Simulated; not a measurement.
Run report: Si$_{48}$C$_{47}$, single-point calculation (part 2 of 2)

The same run, continued: Si$_{48}$C$_{47}$ (defect cell, 95 atoms in the cell); DFT, r2SCAN, PAW, plane waves; cutoff 500 eV, 1×1×1 k-mesh, Fermi–Dirac smearing of 0.01 eV.

**Output, continued**
```
--- Forces (eV/Å), atoms counted from 1 ---
  atom   1  Si    -0.02215117     0.00951802     0.00193275
  atom   2  Si    -0.00297806     0.00863797    -0.01164135
  atom   3  Si     0.00530347    -0.00986719    -0.02050640
  atom   4  Si     0.02445167    -0.01865361    -0.00742916
  atom   5  Si     0.00158772    -0.03620426     0.01953692
  atom   6  Si    -0.06551355    -0.03966872     0.03643421
  atom   7  Si    -0.02930988    -0.02946045     0.06689656
  atom   8  Si    -0.03002015     0.02180340     0.01317722
  atom   9  Si     0.00679084     0.01663159     0.00009635
  atom  10  Si     0.05852558     0.08471559     0.05761195
  atom  11  Si     0.02128441    -0.00671669    -0.00092086
  atom  12  Si    -0.02143168     0.00587384    -0.00983343
  atom  13  Si     0.00140953     0.00075359    -0.00350754
  atom  14  Si     0.00281724     0.00266368    -0.00223239
  atom  15  Si     0.00697679    -0.00235529    -0.00347776
  atom  16  Si     0.00629138     0.00309889    -0.00209871
  atom  17  Si    -0.02173383     0.02686718    -0.01516678
  atom  18  Si    -0.00888825    -0.03322204    -0.09652964
  atom  19  Si     0.01061138    -0.02329076    -0.00975458
  atom  20  Si     0.00841423    -0.00529989    -0.00021634
  atom  21  Si    -0.01554298     0.00297851    -0.00738269
  atom  22  Si     0.00247236    -0.00828578     0.00097378
  atom  23  Si    -0.00371433    -0.00420438    -0.00186118
  atom  24  Si     0.00325068     0.00396448     0.00101487
  atom  25  Si     0.00076117    -0.00194753    -0.00234602
  atom  26  Si     0.00176717    -0.00204006    -0.00189162
  atom  27  Si     0.00293987     0.00683533     0.00804679
  atom  28  Si     0.02067775     0.01379226     0.00089461
  atom  29  Si     0.01146804    -0.00032311     0.00343454
  atom  30  Si    -0.00819586     0.00419541    -0.00548395
  atom  31  Si    -0.00655254    -0.00052750    -0.00204228
  atom  32  Si     0.00029454     0.00389113     0.00175593
  atom  33  Si     0.00398853    -0.00452776    -0.00051572
  atom  34  Si    -0.00157529    -0.00391081    -0.00595135
  atom  35  Si    -0.02365459    -0.01482547     0.01622457
  atom  36  Si    -0.00144134    -0.00613988    -0.00807727
  atom  37  Si     0.00406816     0.00106118     0.00110878
  atom  38  Si     0.00398803     0.00077738     0.00518427
  atom  39  Si     0.00547863     0.00222052     0.00874129
  atom  40  Si    -0.00122898     0.00037072     0.00132494
  atom  41  Si    -0.00120888     0.00147407    -0.00262284
  atom  42  Si    -0.00099262    -0.03053157     0.02253653
  atom  43  Si    -0.02437841     0.00862275     0.01302450
  atom  44  Si     0.00136573     0.00068758    -0.00086613
  atom  45  Si    -0.00094611     0.00389733     0.00547600
  atom  46  Si     0.01867800     0.00948544     0.01107431
  atom  47  Si    -0.00161101    -0.00234822     0.00620177
  atom  48  Si     0.00279701    -0.00449034     0.00296479
  atom  49  C     -0.00663472    -0.00261566    -0.00817754
  atom  50  C     -0.00331329    -0.00535707    -0.00084635
  atom  51  C     -0.00517120    -0.00187479    -0.00543662
  atom  52  C      0.00013290     0.00519377    -0.00172570
  atom  53  C      0.00217210    -0.00463382    -0.00082643
  atom  54  C      0.00938448    -0.02038880    -0.04802491
  atom  55  C     -0.01058137     0.01612215    -0.03793955
  atom  56  C     -0.00971517     0.00123336     0.00002542
  atom  57  C      0.00197934     0.00094741    -0.00112916
  atom  58  C      0.01783651     0.00994538    -0.03353437
  atom  59  C     -0.00016353     0.00275013    -0.00222896
  atom  60  C     -0.00231144    -0.00011066    -0.00588344
  atom  61  C      0.00575481    -0.00335324    -0.00328956
  atom  62  C      0.00279772    -0.00706634    -0.00066582
  atom  63  C     -0.00514992     0.00112920     0.00454573
  atom  64  C     -0.00400248     0.01009288    -0.00077981
  atom  65  C     -0.00505306     0.00558370     0.00017792
  atom  66  C     -0.00757663    -0.01069673     0.02257838
  atom  67  C     -0.01921985    -0.00080145     0.03203943
  atom  68  C      0.00559665    -0.00950573    -0.00426584
  atom  69  C     -0.00074501     0.00204756    -0.00341449
  atom  70  C      0.02958952     0.01701478     0.00800499
  atom  71  C      0.00018867    -0.00295225    -0.00422005
  atom  72  C      0.01248447     0.00318031    -0.00045052
  atom  73  C      0.00855494     0.00694777     0.00010359
  atom  74  C     -0.00324086    -0.00789508     0.01221240
  atom  75  C     -0.04937121    -0.01841832    -0.00211649
  atom  76  C      0.00369232    -0.00524830     0.00846899
  atom  77  C      0.06425651    -0.04203512    -0.02046692
  atom  78  C     -0.01029844     0.08219136    -0.02297760
  atom  79  C      0.00947731     0.01643878    -0.00628715
  atom  80  C      0.00901609    -0.00046203     0.00533396
  atom  81  C      0.00615630     0.00583704     0.01614040
  atom  82  C     -0.00886651     0.01029623     0.00145248
  atom  83  C      0.02064566    -0.01673136    -0.00283819
  atom  84  C     -0.00439812    -0.00248642     0.00187085
  atom  85  C     -0.00016708    -0.00101004     0.00431446
  atom  86  C      0.00249760     0.00768961    -0.00010145
  atom  87  C      0.00077674     0.00632888    -0.01120051
  atom  88  C      0.00773786    -0.00383670     0.01485177
  atom  89  C     -0.00178366     0.00174524     0.00634315
  atom  90  C     -0.00203035     0.00138109     0.00370847
  atom  91  C      0.00099114     0.00207935    -0.00352769
  atom  92  C      0.00089528    -0.00108838    -0.00178318
  atom  93  C     -0.00156858     0.00170395     0.00702883
  atom  94  C     -0.00605489    -0.00636695    -0.00092998
  atom  95  C     -0.00064709     0.00093645     0.00257908
  max |Σ_I F_I| component: 1.42e-4 eV/Å
--- Band table (eV) ---
  k-point 0 ↑: bands = ["-6.6430", "-6.0991", "-6.0196", "-5.9021", "-5.4844", "-5.3795", "-5.2949", "-5.0304", "-4.8497", "-4.7662", ... 76 levels left out ..., "3.7065", "3.7586", "3.8324", "3.9116", "3.9655", "4.0266", "4.0637", "4.1189", "4.1400", "4.3343", "4.3954", "4.5306", "4.6101", "4.7040", "4.7425", "4.8027", "4.8657", "4.9276", "5.1137", "5.1667", "5.2076", "5.2401", "5.2710", "5.3572", "5.3970", "5.4268", "5.4470", "5.4852", "5.5147",
      "5.5714", "5.6008", "5.6635", "5.6832", "5.7213", "5.7394", "5.7649", "5.8089", "5.9061", "5.9528", "6.0025", "6.0376", "6.1149", "6.1429", "6.1732", "6.2227", "6.2953", "6.3738", "6.4367", "6.4812", "6.4974", "6.5410", "6.5669", "6.6127", "6.6218", "6.6896", "6.7393", "6.7837", "6.9008", "6.9395", "6.9559", "7.0023", "7.0407", "7.0725", "7.1152", "7.1452", "7.1817", "7.2047", "7.2528", "7.2788",
      "7.3180", "7.3361", "7.3790", "7.4002", "7.4476", "7.4769", "7.4937", "7.5374", "7.5763", "7.5879", "7.6401", "7.6681", "7.7096", "7.7694", "7.7938", "7.8223", "7.8794", "7.9268", "7.9453", "7.9878", "8.0574", "8.1183", "8.1634", "8.1909", "8.2802", "8.3511", "8.4396", "8.4972", "8.5526", "8.6273", "8.7004", "8.7321", "8.9187", "9.0959", "10.6592", "10.7983", "11.8362", "12.4530", "12.6083", "12.6894",
      "12.7804", "12.9666", "13.1448", "13.3652", "13.4207", "13.5138", "13.5578", "13.6223", "13.6599", "13.7245", "13.7632", "13.8817", "13.9333", "14.1072", "14.1324", "14.3386", "14.3693", "14.5538", "14.6233", "14.7194", "14.8370", "14.8531", "14.8796", "14.9112", "14.9895", "15.0125", "15.0507", "15.0911", "15.1443", "15.1991", "15.3339", "15.3922", "15.4285", "15.6037", "15.6432", "15.6884", "15.7549", "15.7817", "15.8451", "15.8950",
      "15.9151", "15.9993", "16.0572", "16.1361", "16.1758", "16.2020", "16.2220", "16.2343", "16.2863", "16.3073", "16.3435", "16.3935", "16.4302", "16.4746", "16.6102", "16.6359", "16.6962", "16.7809", "16.8224", "16.8345", "16.8956", "16.9580", "17.0073", "17.0419", "17.0751", "17.0902", "17.1435", "17.1569", "17.1799", "17.2452", "17.3406", "17.3741", "17.3968", "17.4123", "17.4780", "17.5002", "17.5365", "17.5722", "17.6094", "17.6617",
      "17.6991", "17.7397", "17.7942", "17.8249", "17.8665", "17.9111", "17.9412", "17.9755", "18.0027", "18.0188", "18.0537"]
  k-point 0 ↓: bands = ["-6.6252", "-6.0831", "-6.0008", "-5.8809", "-5.4661", "-5.3622", "-5.2671", "-5.0127", "-4.8265", "-4.7479", ... 76 levels left out ..., "3.7320", "3.7909", "3.8588", "3.9337", "3.9838", "4.0444", "4.0908", "4.1372", "4.1861", "4.3834", "4.4314", "4.5557", "4.6376", "4.7303", "4.7622", "4.8460", "4.8929", "4.9734", "5.1737", "5.1983", "5.2222", "5.2569", "5.2961", "5.3763", "5.4156", "5.4436", "5.4711", "5.4979", "5.5375",
      "5.5940", "5.6198", "5.6829", "5.6998", "5.7412", "5.7631", "5.7908", "5.8258", "5.9346", "5.9901", "6.0349", "6.0705", "6.1400", "6.1747", "6.1965", "6.2560", "6.3264", "6.3972", "6.4578", "6.5044", "6.5189", "6.5651", "6.5840", "6.6339", "6.6497", "6.7265", "6.7585", "6.8165", "6.9248", "6.9632", "6.9820", "7.0202", "7.0641", "7.0964", "7.1435", "7.1627", "7.2085", "7.2368", "7.2751", "7.3204",
      "7.3386", "7.3551", "7.3962", "7.4300", "7.4750", "7.4999", "7.5273", "7.5596", "7.5971", "7.6066", "7.6561", "7.6870", "7.7411", "7.8019", "7.8250", "7.8582", "7.9159", "7.9505", "7.9749", "8.0283", "8.0814", "8.1453", "8.1953", "8.2181", "8.3124", "8.3726", "8.4642", "8.5382", "8.5845", "8.6527", "8.7176", "8.7568", "8.9471", "9.1111", "11.7718", "11.9633", "12.0558", "12.4974", "12.6472", "12.7541",
      "12.8596", "13.0289", "13.2059", "13.4025", "13.4719", "13.5803", "13.6091", "13.6618", "13.7075", "13.7772", "13.8344", "13.9531", "14.0302", "14.1520", "14.2002", "14.4035", "14.4124", "14.5926", "14.6714", "14.7794", "14.8636", "14.8875", "14.9182", "14.9482", "15.0436", "15.0504", "15.0873", "15.1253", "15.1907", "15.2480", "15.3856", "15.4364", "15.4654", "15.6362", "15.6730", "15.7409", "15.7959", "15.8187", "15.8628", "15.9340",
      "15.9575", "16.0271", "16.0966", "16.1711", "16.2171", "16.2353", "16.2534", "16.2902", "16.3147", "16.3417", "16.3839", "16.4245", "16.4790", "16.5092", "16.6455", "16.6723", "16.7585", "16.8176", "16.8552", "16.8719", "16.9410", "16.9871", "17.0280", "17.0815", "17.1146", "17.1306", "17.1742", "17.2028", "17.2362", "17.3009", "17.3712", "17.4112", "17.4330", "17.4430", "17.5045", "17.5306", "17.5738", "17.6031", "17.6513", "17.7019",
      "17.7352", "17.7980", "17.8520", "17.8817", "17.9093", "17.9459", "17.9722", "17.9973", "18.0320", "18.0576", "18.0895"]
--- Löwdin populations: 95 sites ---
  site symbol       q [e]    m [muB]
     0     Si      2.8845     0.0014
     1     Si      2.8797     0.0101
     2     Si      2.8799    -0.0006
     3     Si      2.8851     0.0201
     4     Si      2.8909    -0.0000
     5     Si      3.1668     0.1912
     6     Si      3.1624     0.1232
     7     Si      2.8902     0.0019
     8     Si      2.8820     0.0007
     9     Si      3.2413     0.4991
    10     Si      2.8816     0.0014
    11     Si      2.8812     0.0138
    12     Si      2.8964    -0.0001
    13     Si      2.8886     0.0014
    14     Si      2.8909     0.0009
    15     Si      2.8947     0.0007
    16     Si      2.8964     0.0035
    17     Si      3.2631     0.5157
    18     Si      2.8964     0.0035
    19     Si      2.8981     0.0002
    20     Si      2.8914     0.0032
    21     Si      2.8890     0.0007
    22     Si      2.8957     0.0003
    23     Si      2.8972     0.0001
    24     Si      2.8953     0.0001
    25     Si      2.8949     0.0003
    26     Si      2.8946     0.0109
    27     Si      2.8893     0.0003
    28     Si      2.8933     0.0104
    29     Si      2.8954     0.0002
    30     Si      2.8953     0.0001
    31     Si      2.8892     0.0007
    32     Si      2.8882     0.0007
    33     Si      2.8950     0.0002
    34     Si      2.8937     0.0175
    35     Si      2.8958     0.0006
    36     Si      2.8807     0.0001
    37     Si      2.8792     0.0007
    38     Si      2.8777     0.0004
    39     Si      2.8799     0.0022
    40     Si      2.8812     0.0003
    41     Si      2.8770     0.0148
    42     Si      2.8762     0.0136
    43     Si      2.8807     0.0009
    44     Si      2.8800     0.0007
    45     Si      2.8802     0.0144
    46     Si      2.8796     0.0008
    47     Si      2.8802     0.0009
    48      C      5.0231     0.0001
    49      C      5.0238     0.0010
    50      C      5.0263     0.0011
    51      C      5.0235     0.0012
    52      C      5.0219    -0.0001
    53      C      5.0048     0.0239
    54      C      5.0033     0.0194
    55      C      5.0219     0.0001
    56      C      5.0247     0.0008
    57      C      5.0030     0.0292
    58      C      5.0248     0.0010
    59      C      5.0235     0.0014
    60      C      5.0229     0.0003
    61      C      5.0239     0.0011
    62      C      5.0246     0.0007
    63      C      5.0242     0.0018
    64      C      5.0219     0.0015
    65      C      5.0102     0.0359
    66      C      5.0107     0.0333
    67      C      5.0219     0.0006
    68      C      5.0238     0.0005
    69      C      5.0113     0.0392
    70      C      5.0235     0.0006
    71      C      5.0235     0.0010
    72      C      5.0330     0.0007
    73      C      5.0239     0.0462
    74      C      5.0174     0.0495
    75      C      5.0316    -0.0015
    76      C      4.9937    -0.0009
    77      C      4.9951     0.0082
    78      C      5.0259     0.0055
    79      C      5.0070     0.0146
    80      C      5.0169     0.0286
    81      C      5.0330    -0.0009
    82      C      5.0267     0.0102
    83      C      5.0358     0.0000
    84      C      5.0352     0.0002
    85      C      5.0353     0.0180
    86      C      5.0411     0.0014
    87      C      5.0351     0.0160
    88      C      5.0341     0.0000
    89      C      5.0339     0.0002
    90      C      5.0358    -0.0003
    91      C      5.0373     0.0007
    92      C      5.0352     0.0005
    93      C      5.0361     0.0241
    94      C      5.0333    -0.0000
  spilling = 0.010538 (of n_electrons = 380.000000)
```

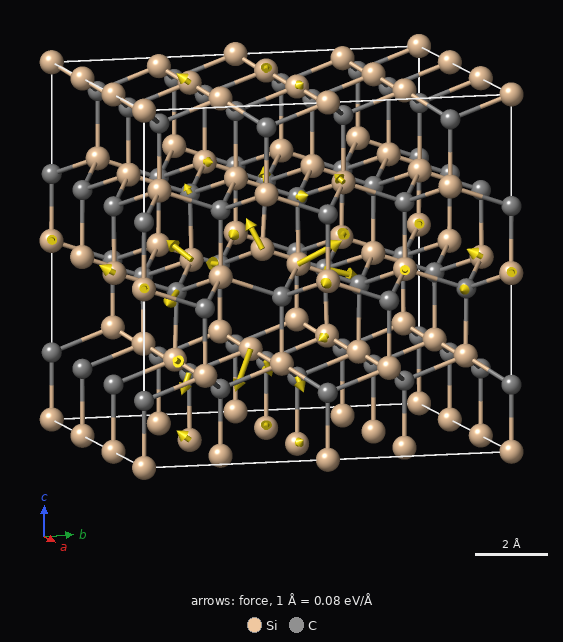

**Figure 1.** Forces on the atoms as yellow arrows (ball-and-stick view of the cell of the calculation, seen slightly off an axis); the smallest are left out. The largest act on Si10 (0.12 eV/Å); Si18 (0.10 eV/Å); C78 (0.09 eV/Å); Si6 (0.08 eV/Å), among others. Atoms are counted from 1 in the order of the input and aren't labelled in the picture. 

**Key numbers**

- outcome: converged
- electrons treated: 380
- free energy: −42527.2523 eV
- Fermi energy: 11.285 eV
- net moment of the cell: 2.00 μB
- largest force (length of the vector): 0.118 eV/Å
- wall time: 7.3 s (CPU time 29 s)
- peak memory: 3.5 GiB

Warnings of the run: no lower state was ruled out. The k-point mesh may be coarse for a cell of this size, so the results may not be converged.

Hardware used: one NVIDIA GB300 GPU, with 32 threads of Arm Neoverse V2. The host was shared, and the program was a development build.
